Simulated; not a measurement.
System: NaI (wurtzite type before relaxing), space group P6_3mc, 4 atoms in the cell, relaxed with r2SCAN; a = 5.416 Å, c = 6.459 Å (hexagonal axes). Starting point: PBE, built-in PAW set, no spin polarisation, no spin-orbit coupling, 6×6×2 k mesh, 420 eV cutoff, fixed occupations. Many-body step: G0W0 with empty bands 266, screening cutoff 80 eV and frequency treatment contour deformation.

In PBE the smallest gap over these k points is 3.56 eV, with direct gaps of 3.56 eV at Γ, 5.34 eV at M and 5.66 eV at L.

What does G0W0 give?

Answer. Over the k points that were corrected, the smallest gap goes from 3.56 eV in PBE (direct at Γ) to 5.52 eV in G0W0 (direct at Γ), a change of +1.96 eV (+55 %). Counted from the valence top, the lowest empty level moves by +1.96 eV at Γ, +2.01 eV at M and +1.95 eV at L; over the 14 points that were corrected the shifts run from +1.92 to +2.15 eV: a spread of 0.23 eV on a mean of 2.01 eV, so one scissor shift describes this level only roughly. The top filled level also moves against the valence top, by −0.11 eV at A. The quasiparticle weight (renormalisation factor) lies between 0.79 and 0.85 for the top filled and first empty levels.

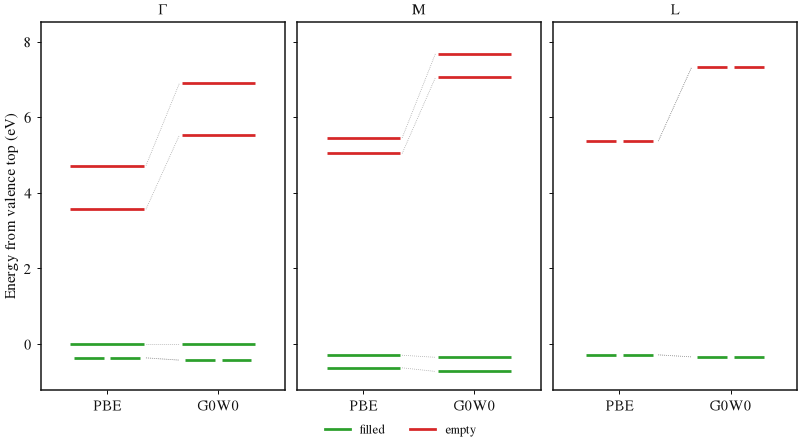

Levels at Γ, M and L in PBE and in G0W0, each set counted from its own valence top. Degenerate partners of corrected states are drawn at the same energy.

| k point | PBE direct gap (eV) | G0W0 direct gap (eV) |
| --- | --- | --- |
| Γ | 3.56 | 5.52 |
| M | 5.34 | 7.41 |
| L | 5.66 | 7.67 |

The k mesh is coarse (spacing up to 0.49 Å⁻¹), so the values aren't converged. Spin-orbit coupling is left out, which matters for I. The usual form of NaI is rocksalt. Bands, cutoffs and mesh are finite, so these values aren't at the basis limit.

Timing: the run behind this (4 atoms in its input) needed 6.4 min of wall time on 2 threads of Arm Neoverse V2, with a peak memory of 1.1 GiB. Command: `dft run input.yaml --threads 2 --pin off --max-ram 3686MiB --backend cpu --events-out ev --progress --plain --runs-dir out`. The host was shared, and the program was a development build.
